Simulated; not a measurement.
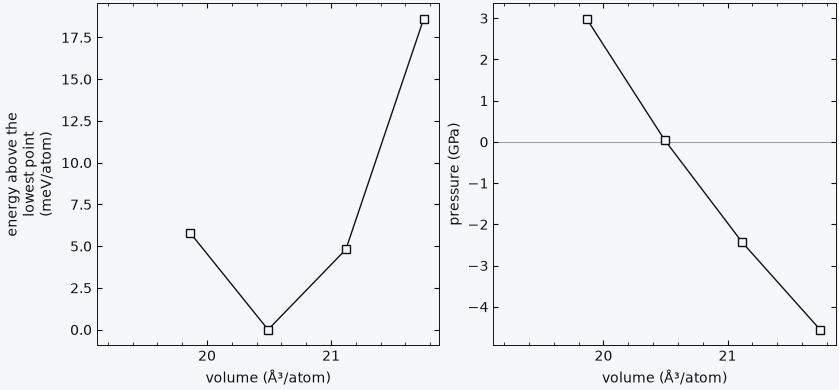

The figure shows the energy above the lowest point and pressure against volume for GaP, space group F-43m (No. 216) (one of a set of cubic test structures, which need not be the stable phase).

How it was computed, with a development build: equation of state of a cubic crystal from periodic Kohn-Sham density functional theory without spin, third-order Birch-Murnaghan fit to the free energies; pressure corrected for the finite basis. Level: HSE06.

- structure type: zinc blende
- atoms in cell: 2
- space group number: 216
- lattice centring: face-centred primitive
- k mesh: 4×4×4
- occupation method: Fermi–Dirac
- occupation width: 0.05 eV
- wave cutoff: 1020 eV
- datasets: hand-made PAW
- density tolerance: 1e-10 eV
- bands: 17
- density cutoff ratio: 5
- search for lower states: default
- exchange singularity: regularized

The point at volume 19.24 Å³/atom is left out of the plot. What does the calculation give there?

| volume (Å³/atom) | energy above the lowest point (meV/atom) | pressure (GPa) |
| --- | --- | --- |
| 19.24 | 24.0 | 6.4 |

Limits of the calculation: modest k-mesh, values are not fully converged in k.
